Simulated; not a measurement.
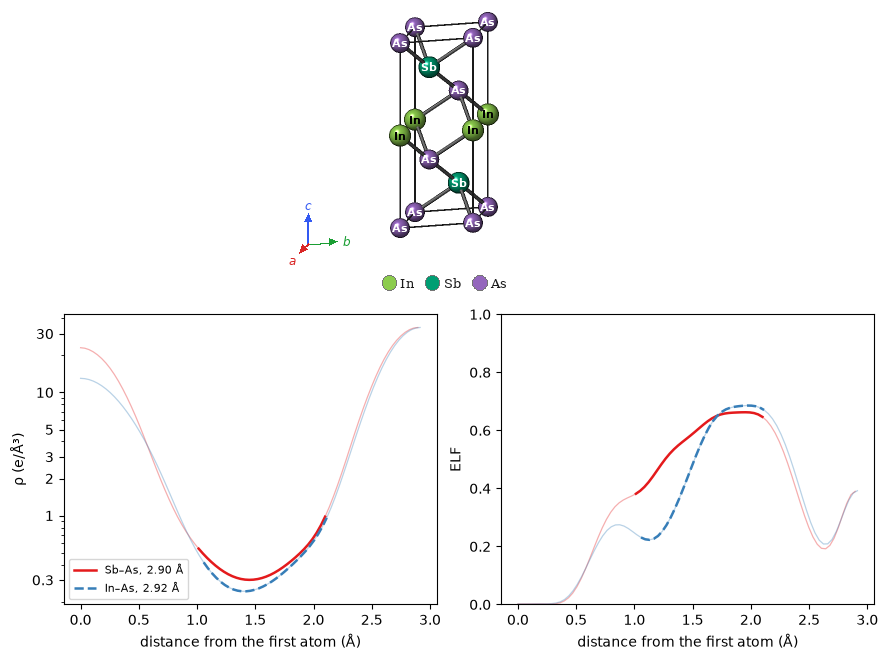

*InSb₂As₃. Valence pseudo-density and electron localisation function along straight lines between neighbouring atoms. Thin, pale parts lie inside the atomic spheres. The structure is drawn too.*

Space group P-3m1; a generated structure, not necessarily the stable one.

Level of theory: DFT PBE, scalar-relativistic, plane waves, PAW.

Core electrons are frozen (PAW), and the valence fields are smoothed inside the atomic spheres.

```
CELL_PARAMETERS angstrom
4.11391 0.00000 0.00000
-2.05695 3.56275 0.00000
0.00000 0.00000 10.10202
ATOMIC_POSITIONS crystal
In 0.00000 0.00000 0.50000
Sb 0.66667 0.33333 0.83139
Sb 0.33333 0.66667 0.16854
As 0.00000 0.00000 0.99990
As 0.33333 0.66667 0.66729
As 0.66667 0.33333 0.33254
```

Compare the contacts.

Sb–As (2.90 Å): ρ at the midpoint is about 0.3 e/Å³; the ELF is about 0.55 at the midpoint.
In–As (2.92 Å): the density is about 0.25 e/Å³ at the midpoint; the ELF is about 0.45 at the midpoint and 0.20 at its lowest between the atoms.

Run time: the PBE cell relaxation behind this (6 atoms in its input) took 4.2 min (wall time) on one thread of Intel Xeon Platinum 8488C (Sapphire Rapids), with a peak memory of 0.74 GiB. The host was shared, and the program was a development build.
